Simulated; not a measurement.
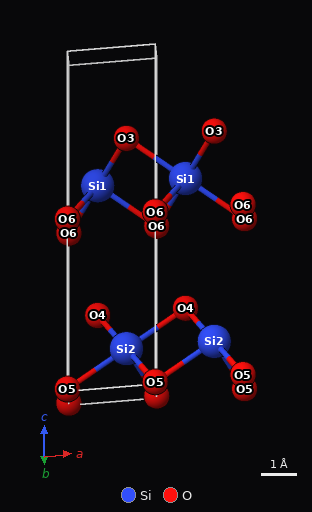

Crystalline SiO$_{2}$ (built on the SnS2-186 type type), before the relaxation. A ball-and-stick model of the cell of the calculation, repeated 2 × 1 × 1 with one cell outlined, seen from a free direction.

Method: DFT, PBEsol, plane waves, PAW.

Input file:
```yaml
crystal:
  lattice:
    - [2.96467881, 0.0, 0.0]
    - [-1.4823394, 2.56748716, 0.0]
    - [0.0, 0.0, 9.9517256]
  atoms:
    - { symbol: Si, position: [0.33333333, 0.66666667, 0.62501007] }
    - { symbol: Si, position: [0.66666667, 0.33333333, 0.12501007] }
    - { symbol: O, position: [0.66666667, 0.33333333, 0.74340412] }
    - { symbol: O, position: [0.33333333, 0.66666667, 0.24340412] }
    - { symbol: O, position: [0.0, 0.0, 0.00658781] }
    - { symbol: O, position: [0.0, 0.0, 0.50658781] }
kpoints:
  mp_grid: { grid: [9, 9, 2] }
hamiltonian:
  xc: pbesol
scf:
  occupations: { method: fermi_dirac, width: 0.03 }
relax:
  f_tol: 0.01
  cell: {}
  max_steps: 120
```

Command:
```bash
dft run input.yaml --threads 2 --pin off --max-ram 2211MiB --backend cpu --events-out ev --progress --plain --runs-dir out
```

What does the optimiser find from here?

Over 15 accepted moves (22 points after the start) the energy falls by 965 meV per atom. Largest force component: 5 eV/Å at the start, 0.0014 eV/Å at the end. The pressure goes from −43.71 to 0.02 GPa. At 7 points the geometry stayed and the basis and grid were re-selected for the new cell (energy shift of 1.9 meV per atom at most each time). The largest moves relative to the cell, 0.35 Å, are those of O3, O4, O5 and O6. O6 goes along +c. Si stays in place. Cell: a = b 2.965 → 2.679 Å (−9.6 %), c 9.952 → 10.661 Å (+7.1 %). Volume −12.5 %. Some distances before and after: Si1–O3 2.078 → 1.796 Å. Among the angles between lasting bonds that change: O3–Si1–O6 89.0° → 83.5°, O3–Si1–O3 91.0° → 96.5°, Si1–O3–Si1 91.0° → 96.5°. The space group stays P6_3mc (No. 186).

The structure at the end:

```
Si O
1.0
     2.67880    0.00000    0.00000
    -1.33940    2.31991    0.00000
     0.00000    0.00000   10.66116
Si O
2 4
Direct
  0.33333 0.66667 0.62500
  0.66667 0.33333 0.12500
  0.66667 0.33333 0.71056
  0.33333 0.66667 0.21056
  0.00000 0.00000 0.03945
  0.00000 0.00000 0.53945
```

After the run, drawn alike:

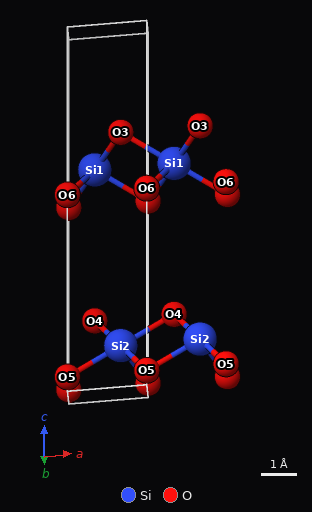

Limits of the set-up: without a dispersion correction the spacing of layers or molecules that only dispersion holds together is unreliable.

The PBEsol relaxation behind this (6 atoms in its input) took 39 s of wall time on 2 threads of Intel Xeon Platinum 8488C (Sapphire Rapids), with a peak memory of 0.44 GiB. The host was shared, so the time is rough. The program was a development build.
